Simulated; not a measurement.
# Geometry relaxation, with input and output: GaN (part 3 of 3)

Continued. System: GaN (4 atoms in the cell). Method: DFT PBE, scalar-relativistic, plane waves, PAW, no spin polarisation; cutoff 420 eV, 12×12×10 k-mesh, Gaussian smearing of 0.1 eV. The structure was made by a generator, so it may or may not be a known phase.

Geometry of the input (Å; fractional positions):
```
3.9610  0.0000  0.0000
0.0000  3.9610  0.0000
0.0000  0.0000  4.4395
Ga 0.0000  0.5000  0.0540
Ga 0.5000  0.0000  0.9460
N  0.5000  0.5000  0.0000
N  0.0000  0.0000  0.0000
```

```
basis re-selected at this cell: Δ(F+E_penalty+E_count) = -2.007e-3 eV, ΔP = +0.004 GPa vs the last step (what re-selecting the basis moved, of the pressure what is left beyond the Pulay correction that the steps carried, after the strain that the cell walked since its last selection, with what the two solves' SCF thresholds leave and, on support functions, any second-order correction that the steps lacked; it is no measure of the basis error at this ecutwfc). This SCF's stress stands 3.61e-2 GPa from its target on what of the cell is left free (relax.cell.stress_tol is 5.00e-2 GPa) and its largest allowed force component is 2.36e-4 eV/Å (relax.f_tol is 1.00e-2 eV/Å): within both
SCF converged after 7 iterations
Free energy (F): -8332.322795 eV
Harris-Foulkes:  -8332.322795 eV  (|F-HF|=5.46e-12)
Internal energy: -8332.318137 eV  (E = F + TS)
E sigma→0 (E₀):  -8332.320466 eV
Entropy (-TS):   -0.004658 eV (-1.164 meV/atom)
Fermi energy:    4.988345 eV
--- Per-component energies (eV) ---
  E_band       = -214.944459
  E_kinetic    = 489.503707
  E_local      = -5942.715907  (includes V_loc(G=0)·N_el)
  E_nonlocal   = 950.789657
  E_hartree    = 2715.056564
  E_xc         = -254.477807
  E_vxc        = -264.007510  (∫ρ·V_xc dr)
  E_paw        = -4242.641567  (= ΣΔE_a)
  E_vpaw       = -878.627477  (= ΣTr[D̂ρ^β])
  E_aug_tail   = 0.000023  (compensation charges beyond the density's cutoff)
  E_ewald      = -2047.832807
  E_smearing   = -0.004658  (= −TS)
  E_closure    = 0.000000  (closes the sum)
  Σ components = -8332.322795   (vs F -8332.322795, Δ=0.00e0)
--- Forces (eV/Å), atoms counted from 1 ---
  atom   1  Ga     0.00000000     0.00000000     0.00023577
  atom   2  Ga     0.00000000     0.00000000    -0.00023577
  atom   3  N      0.00000000     0.00000000     0.00000000
  atom   4  N      0.00000000     0.00000000    -0.00000000
  max |Σ_I F_I| component: 0.00e0 eV/Å
--- Stress (GPa, compression-positive) ---
       -0.006160       0.000000       0.000000
        0.000000      -0.006160       0.000000
        0.000000       0.000000       0.036134
  P = ⅓ Tr σ = 0.0079 GPa (0.079 kbar)
--- Band table (eV; the first three rows and the last of 168) ---
  k-point 0: bands = ["-11.8414", "-11.1926", "-9.7832", "-9.7785", "-9.7717", "-9.7717", "-9.6971", "-9.6971", "-9.4795", "-9.2847", "-9.1443", "-5.5113", "-0.9816", "-0.9816", "0.9135", "3.1348", "3.1348", "4.4293", "4.5858", "5.0178", "9.8789", "11.5428"]
  k-point 1: bands = ["-11.8405", "-11.1924", "-9.7831", "-9.7783", "-9.7718", "-9.7718", "-9.6971", "-9.6971", "-9.4795", "-9.2847", "-9.1419", "-5.5108", "-0.9793", "-0.9793", "0.8409", "3.1354", "3.1354", "4.4183", "4.5977", "5.1474", "9.7720", "11.3554"]
  k-point 2: bands = ["-11.8382", "-11.1920", "-9.7831", "-9.7777", "-9.7721", "-9.7721", "-9.6971", "-9.6971", "-9.4795", "-9.2847", "-9.1355", "-5.5094", "-0.9736", "-0.9736", "0.6656", "3.1367", "3.1367", "4.3890", "4.6364", "5.4756", "9.5079", "10.9973"]
  k-point 167: bands = ["-10.0295", "-10.0295", "-9.8925", "-9.8925", "-9.8227", "-9.8227", "-9.7930", "-9.7930", "-9.5376", "-9.5376", "-8.9454", "-8.9454", "-3.0696", "-3.0696", "3.2626", "3.2626", "5.0968", "5.0968", "6.5088", "6.5088", "12.2185", "12.2185"]
--- Relaxed structure (10 steps of the walk, 10 accepted, 4 SCFs on fresh bases) ---
  F+E_penalty+E_count = -8332.32279475 eV   max|allowed force component| = 2.358e-4 eV/Å   (the final SCF, on the basis selected at the relaxed cell)
  cell:  # Å, volume = 74.6894 Å³
    - [3.962457859937501, 2.752165685617497e-35, 0.0]
    - [2.752165685617497e-35, 3.962457859937501, 0.0]
    - [0.0, 0.0, 4.756962201493482]
  atoms:
    - { symbol: Ga, position: [2.3147682017406025e-37, 0.5, 0.04570707084010554] }
    - { symbol: Ga, position: [0.5, -1.001582394983796e-38, 0.9542929291598942] }
    - { symbol: N, position: [0.5, 0.5, -4.884318813888741e-20] }
    - { symbol: N, position: [-2.0773560784851458e-37, 2.707982030882422e-38, -4.8843188138887754e-20] }
```

## Trajectory as extended XYZ (Å, eV, eV/Å), 14 frames, from step=1 to step=14
```
4
Lattice="3.9610 0.0000 0.0000 0.0000 3.9610 0.0000 0.0000 0.0000 4.4395" Properties=species:S:1:pos:R:3:forces:R:3 step=1 energy=-8332.31944 pressure_GPa=-0.10
Ga    0.0000    1.9805    0.2400    0.0000   0.0000  -0.0106
Ga    1.9805    0.0000    4.1996    0.0000   0.0000   0.0106
N     1.9805    1.9805    0.0000    0.0000   0.0000   0.0000
N     0.0000    0.0000    0.0000    0.0000   0.0000   0.0000
4
Lattice="3.9600 0.0000 0.0000 0.0000 3.9600 0.0000 0.0000 0.0000 4.4619" Properties=species:S:1:pos:R:3:forces:R:3 step=2 energy=-8332.31925 pressure_GPa=-0.03
Ga    0.0000    1.9800    0.2394    0.0000   0.0000  -0.0100
Ga    1.9800    0.0000    4.2225    0.0000   0.0000   0.0100
N     1.9800    1.9800    0.0000    0.0000   0.0000   0.0000
N     0.0000    0.0000    0.0000    0.0000   0.0000   0.0000
4
Lattice="3.9587 0.0000 0.0000 0.0000 3.9587 0.0000 0.0000 0.0000 4.5329" Properties=species:S:1:pos:R:3:forces:R:3 step=3 energy=-8332.31772 pressure_GPa=0.04
Ga    0.0000    1.9794    0.2362    0.0000   0.0000  -0.0075
Ga    1.9794    0.0000    4.2967    0.0000   0.0000   0.0075
N     1.9794    1.9794    0.0000    0.0000   0.0000   0.0000
N     0.0000    0.0000    0.0000    0.0000   0.0000   0.0000
4
Lattice="3.9594 0.0000 0.0000 0.0000 3.9594 0.0000 0.0000 0.0000 4.5359" Properties=species:S:1:pos:R:3:forces:R:3 step=4 energy=-8332.31761 pressure_GPa=0.00
Ga    0.0000    1.9797    0.2349    0.0000   0.0000  -0.0066
Ga    1.9797    0.0000    4.3011    0.0000   0.0000   0.0066
N     1.9797    1.9797    0.0000    0.0000   0.0000   0.0000
N     0.0000    0.0000    0.0000    0.0000   0.0000   0.0000
4
Lattice="3.9594 0.0000 0.0000 0.0000 3.9594 0.0000 0.0000 0.0000 4.5359" Properties=species:S:1:pos:R:3:forces:R:3 step=5 energy=-8332.32107 pressure_GPa=0.07
Ga    0.0000    1.9797    0.2349    0.0000   0.0000  -0.0070
Ga    1.9797    0.0000    4.3011    0.0000   0.0000   0.0070
N     1.9797    1.9797    0.0000    0.0000   0.0000   0.0000
N     0.0000    0.0000    0.0000    0.0000   0.0000   0.0000
4
Lattice="3.9604 0.0000 0.0000 0.0000 3.9604 0.0000 0.0000 0.0000 4.5843" Properties=species:S:1:pos:R:3:forces:R:3 step=6 energy=-8332.31996 pressure_GPa=0.06
Ga    0.0000    1.9802    0.2266    0.0000   0.0000   0.0009
Ga    1.9802    0.0000    4.3577    0.0000   0.0000  -0.0009
N     1.9802    1.9802    0.0000    0.0000   0.0000   0.0000
N     0.0000    0.0000    0.0000    0.0000   0.0000   0.0000
4
Lattice="3.9613 0.0000 0.0000 0.0000 3.9613 0.0000 0.0000 0.0000 4.6244" Properties=species:S:1:pos:R:3:forces:R:3 step=7 energy=-8332.31870 pressure_GPa=0.02
Ga    0.0000    1.9806    0.2230    0.0000   0.0000   0.0024
Ga    1.9806    0.0000    4.4013    0.0000   0.0000  -0.0024
N     1.9806    1.9806    0.0000    0.0000   0.0000   0.0000
N     0.0000    0.0000    0.0000    0.0000   0.0000   0.0000
4
Lattice="3.9613 0.0000 0.0000 0.0000 3.9613 0.0000 0.0000 0.0000 4.6244" Properties=species:S:1:pos:R:3:forces:R:3 step=8 energy=-8332.32204 pressure_GPa=0.05
Ga    0.0000    1.9806    0.2230    0.0000   0.0000   0.0021
Ga    1.9806    0.0000    4.4013    0.0000   0.0000  -0.0021
N     1.9806    1.9806    0.0000    0.0000   0.0000   0.0000
N     0.0000    0.0000    0.0000    0.0000   0.0000   0.0000
4
Lattice="3.9613 0.0000 0.0000 0.0000 3.9613 0.0000 0.0000 0.0000 4.6511" Properties=species:S:1:pos:R:3:forces:R:3 step=9 energy=-8332.32139 pressure_GPa=0.03
Ga    0.0000    1.9807    0.2240    0.0000   0.0000  -0.0012
Ga    1.9807    0.0000    4.4271    0.0000   0.0000   0.0012
N     1.9807    1.9807    0.0000    0.0000   0.0000   0.0000
N     0.0000    0.0000    0.0000    0.0000   0.0000   0.0000
4
Lattice="3.9620 0.0000 0.0000 0.0000 3.9620 0.0000 0.0000 0.0000 4.6984" Properties=species:S:1:pos:R:3:forces:R:3 step=10 energy=-8332.31991 pressure_GPa=-0.01
Ga    0.0000    1.9810    0.2215    0.0000   0.0000  -0.0014
Ga    1.9810    0.0000    4.4769    0.0000   0.0000   0.0014
N     1.9810    1.9810    0.0000    0.0000   0.0000   0.0000
N     0.0000    0.0000    0.0000    0.0000   0.0000   0.0000
4
Lattice="3.9620 0.0000 0.0000 0.0000 3.9620 0.0000 0.0000 0.0000 4.6984" Properties=species:S:1:pos:R:3:forces:R:3 step=11 energy=-8332.32252 pressure_GPa=0.00
Ga    0.0000    1.9810    0.2215    0.0000   0.0000  -0.0016
Ga    1.9810    0.0000    4.4769    0.0000   0.0000   0.0016
N     1.9810    1.9810    0.0000    0.0000   0.0000   0.0000
N     0.0000    0.0000    0.0000    0.0000   0.0000   0.0000
4
Lattice="3.9622 0.0000 0.0000 0.0000 3.9622 0.0000 0.0000 0.0000 4.7266" Properties=species:S:1:pos:R:3:forces:R:3 step=12 energy=-8332.32175 pressure_GPa=0.01
Ga    0.0000    1.9811    0.2194    0.0000   0.0000  -0.0004
Ga    1.9811    0.0000    4.5072    0.0000   0.0000   0.0004
N     1.9811    1.9811    0.0000    0.0000   0.0000   0.0000
N     0.0000    0.0000    0.0000    0.0000   0.0000   0.0000
4
Lattice="3.9625 0.0000 0.0000 0.0000 3.9625 0.0000 0.0000 0.0000 4.7570" Properties=species:S:1:pos:R:3:forces:R:3 step=13 energy=-8332.32079 pressure_GPa=0.00
Ga    0.0000    1.9812    0.2174    0.0000   0.0000   0.0004
Ga    1.9812    0.0000    4.5395    0.0000   0.0000  -0.0004
N     1.9812    1.9812    0.0000    0.0000   0.0000   0.0000
N     0.0000    0.0000    0.0000    0.0000   0.0000   0.0000
4
Lattice="3.9625 0.0000 0.0000 0.0000 3.9625 0.0000 0.0000 0.0000 4.7570" Properties=species:S:1:pos:R:3:forces:R:3 step=14 energy=-8332.32280 pressure_GPa=0.01
Ga    0.0000    1.9812    0.2174    0.0000   0.0000   0.0002
Ga    1.9812    0.0000    4.5395    0.0000   0.0000  -0.0002
N     1.9812    1.9812    0.0000    0.0000   0.0000   0.0000
N     0.0000    0.0000    0.0000    0.0000   0.0000   0.0000
```

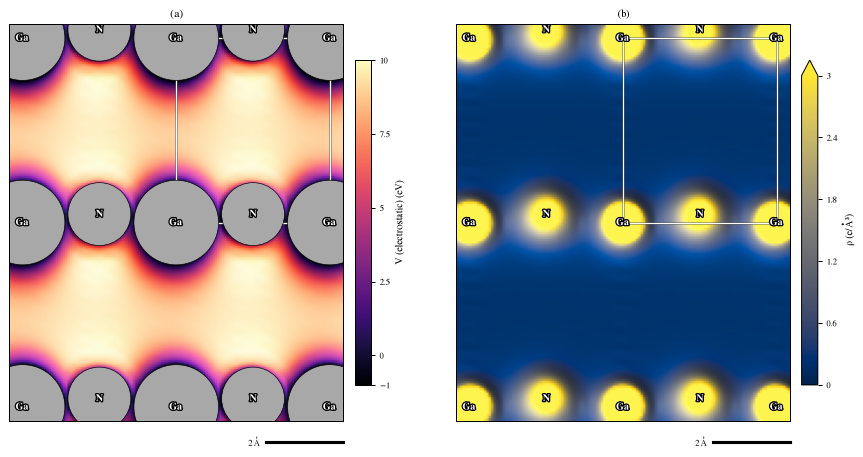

**Figure 1.** (a) electrostatic potential (local pseudopotential plus Hartree) felt by an electron; (b) valence charge density (pseudo) on the (010) plane of the conventional cell. Grey discs, where drawn, cover atomic cores. The plane passes through Ga and N nuclei. Ga–N (1.99 Å): the density is about 0.68 e/Å³ at the midpoint. The density dies away to nearly zero in the voids. Outside the cores the potential energy rises away from the atoms and is highest about 1.4 Å from the nearest atoms; outside the discs it spans about 11 eV, and its zero is arbitrary. The fields are those of the smooth PAW valence density.

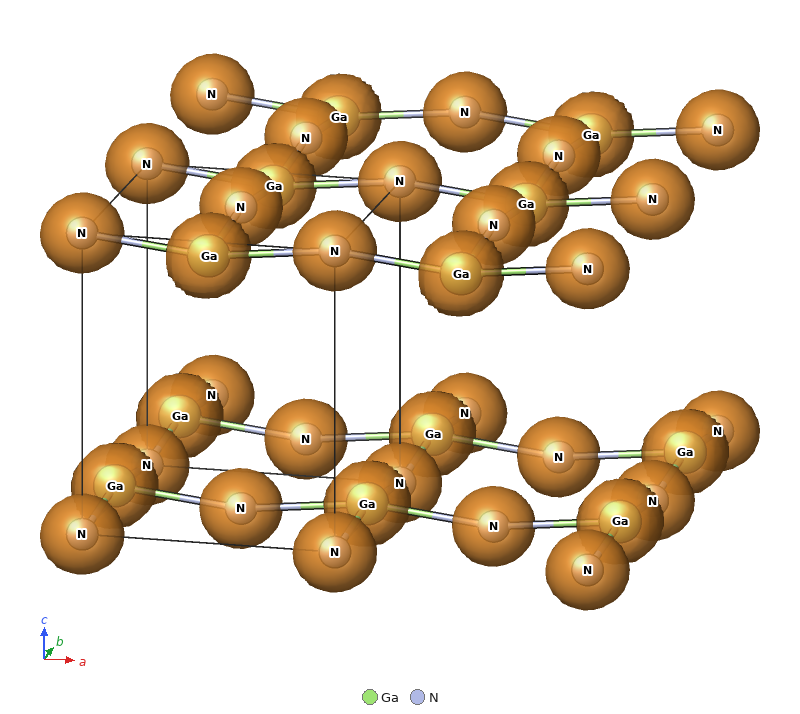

**Figure 2.** Isosurface of the valence electron density at 1.5 e/Å³ (orange), seen slightly off an axis. Sticks mark near contacts. The outline is the cell set on symmetry axes. At this value the density breaks into separate islands; it holds about 60 % of the electrons treated as valence (semicore included). It is pinched off along the Ga–N (1.99 Å) contacts. On the grid the lowest density along these lines, outside the cores, is 0.65 e/Å³ (Ga–N, 1.99 Å).

## Results in brief

| quantity | value |
| --- | --- |
| outcome | converged |
| space group (tolerance 0.01 Å) | P4/nmm (129) |
| electrons treated | 36 |
| free energy | −8332.3228 eV |
| Fermi energy | 4.988 eV |
| gap on the k-point mesh | none (metallic) |
| pressure | 0.01 GPa |
| final volume | 74.69 Å³ |
| largest force (length of the vector) at the end | under 0.001 eV/Å |
| final cell | a = 3.962 Å, b = 3.962 Å, c = 4.757 Å, α = 90.00°, β = 90.00°, γ = 90.00° |
| wall time | 7.4 min |
| peak memory | 0.5 GiB |

Hardware used: one thread of Arm Neoverse N1. The host was shared with other jobs. The program was a development build.
